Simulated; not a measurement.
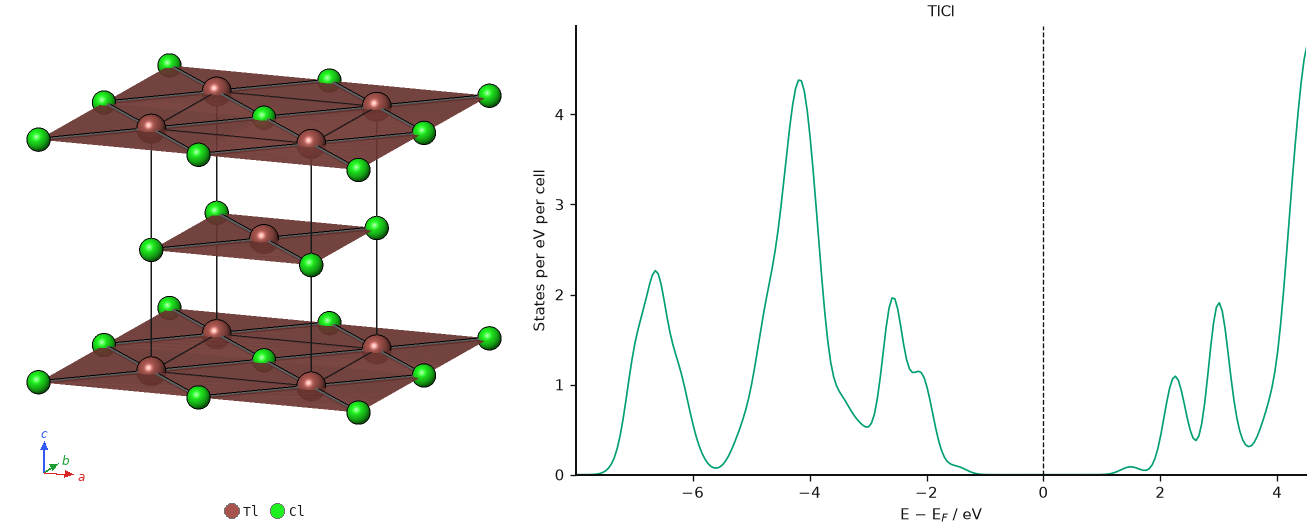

Density of states, beside the structure. Energies are counted from the Fermi level, put mid-gap where there is a gap. The curve is built from the levels of the k mesh with Gaussians 0.4 eV wide, which also blur the band edges.

The material is TlCl, space group I4/mmm (No. 139), 2 atoms in the cell, rocksalt type, biaxial (xy) strain −2.0%; a = 4.50 Å, b = 4.50 Å, c = 4.46 Å, α = 60.33°, β = 60.33°, γ = 59.34°.

DFT, HSE06, plane waves, PAW, no spin polarisation, 6×6×6 k mesh.

Question: Metal or insulator, going by the density of states?

Answer: There is a gap; over the k points computed it is 2.98 eV (direct among those points).

Question: How wide is the upper valence band?

Answer: The upper group of valence states starts about 5.8 eV under the valence-band top (which lies at −1.5 eV on this axis), with a gap beneath it; it holds about 8 electrons a cell.

Spin-orbit coupling is left out, which matters for Tl.

Timing: the HSE06 single point behind this (2 atoms in its input) took 34 s of wall time on 4 threads of Arm Neoverse V2. Command: `dft run input.yaml --threads 4 --pin off --max-ram 3686MiB --backend cpu --events-out ev --progress --plain --runs-dir out`. The host was shared, so the time is rough. The program was a development build.
